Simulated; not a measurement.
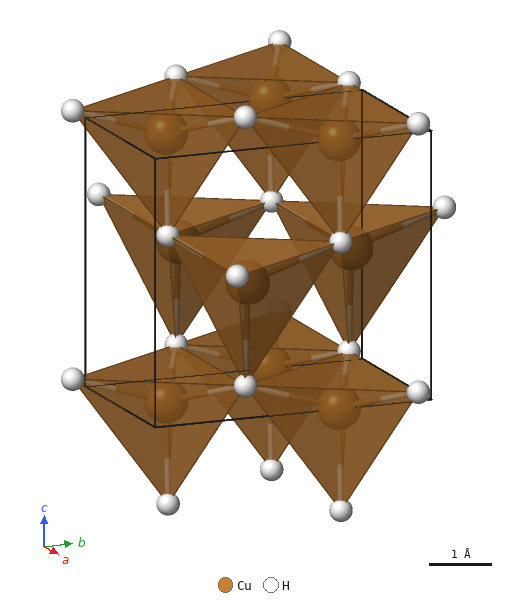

Shown here is a polyhedral view of the crystal, taken slightly off an axis. The lines enclose the conventional unit cell; boundary atoms appear with their images. Some neighbours outside the box are added.

CuH, space group Cmc2_1 (No. 36), a = 2.973 Å, b = 4.903 Å, c = 4.538 Å, α = 90.00°, β = 90.00°, γ = 90.00°. Origin of the cell: a structure type filled with these elements by a generator (whether the compound takes this form wasn't checked). The cell was then strained or its atoms displaced on purpose. An electronic-structure calculation with the program was run on it.

This one geometry was computed with an electronic-structure code (DFT, plane waves, PAW) at three levels of theory: PBE, r2SCAN and HSE06. It was relaxed with r2SCAN and then strained.

Q: Which level gives the highest pressure at this volume, and what does that say about its equilibrium volume?

A: Highest: PBE (-2.0 GPa) and HSE06 (-1.8 GPa), which points to the largest equilibrium volume. Lowest, with the smallest volume: r2SCAN (-5.1 GPa). Levels within 0.5 GPa of each other can't be told apart.

Q: How does the band gap change with the level of theory?

A: PBE: a gap of 0.71 eV, indirect; r2SCAN: a gap of 0.90 eV, indirect; HSE06: a gap of 1.67 eV, indirect.

Q: Collect the results in a table.

A:
| level | cutoff (eV) | k-mesh of the run's cell | gap (eV) | pressure (GPa) |
| --- | --- | --- | --- | --- |
| PBE | 420 | 12×12×6 | 0.71 | -2.0 |
| r2SCAN | 500 | 12×12×6 | 0.90 | -5.1 |
| HSE06 | 420 | 9×9×4 | 1.67 | -1.8 |

Gaps are taken on the k-mesh, the band path or extra points of each run.

Wall-clock times with 4 atoms in the input: PBE single point, 15 s; r2SCAN single point, 34 s; HSE06 single point, 6.3 min. They ran on 2 threads (processor not recorded). Launch command: `dft run input.yaml --threads 2 --pin off --max-ram 2211MiB --backend cpu --events-out ev --progress --plain --runs-dir out`. The times give a sense of scale, and aren't a controlled comparison. The program was a development build.
